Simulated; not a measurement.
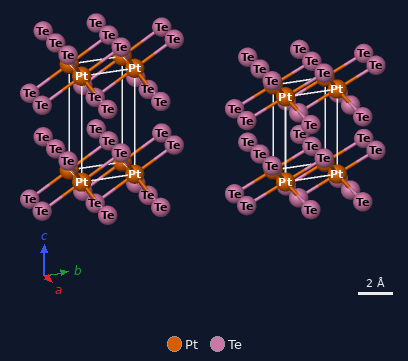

Two geometries of solid Te$_{2}$Pt (built on the 1T (CdI2) bulk type), drawn at one scale. One is the start of a relaxation, the other its converged end. Style: ball-and-stick. Shown: the cell of the calculation, slightly off an axis.

The calculation used DFT, PBE-D3(BJ), plane waves, PAW. Set-up: plane-wave cutoff 420 eV; k-point mesh 6 × 6 × 4; occupations fermi dirac; smearing width 0.02 eV; no spin polarisation; cell and atoms relaxed; force threshold 0.005 eV/Å.

Question: Which of the two is the end point?

Answer: The right one is the relaxed one. After 6 accepted moves (7 points after the start) the energy has fallen by 433 meV per atom. Largest force component: 2 eV/Å at the start, 0.0019 eV/Å at the end. Pressure: −12.85 GPa at the start and −0.01 GPa at the end. At 1 point the geometry stayed and the basis and grid were re-selected for the new cell (energy shift of 1.1 meV per atom at most each time). The largest moves relative to the cell, 0.010 Å, are those of Te atoms. Pt stays in place. The drawn cell changes as follows: a = b 4.139 → 4.048 Å (−2.2 %), c 6.396 → 5.137 Å (−19.7 %); the volume changes by −23.2 %. Among the contacts that change: Te–Te 4.126 → 3.587 Å, Te–Te 3.861 → 3.362 Å, Pt–Te 2.922 → 2.704 Å. Bond angles that change, for instance: Te–Pt–Te 90.2° → 96.9°, Pt–Te–Pt 90.2° → 96.9°, Te–Pt–Te 89.8° → 83.1°. The space group stays P-3m1 (No. 164). Cost: 4.6 s on 4 threads of Intel(R) Xeon(R) 6975P-C (Granite Rapids) (shared host), peak memory 0.47 GiB.
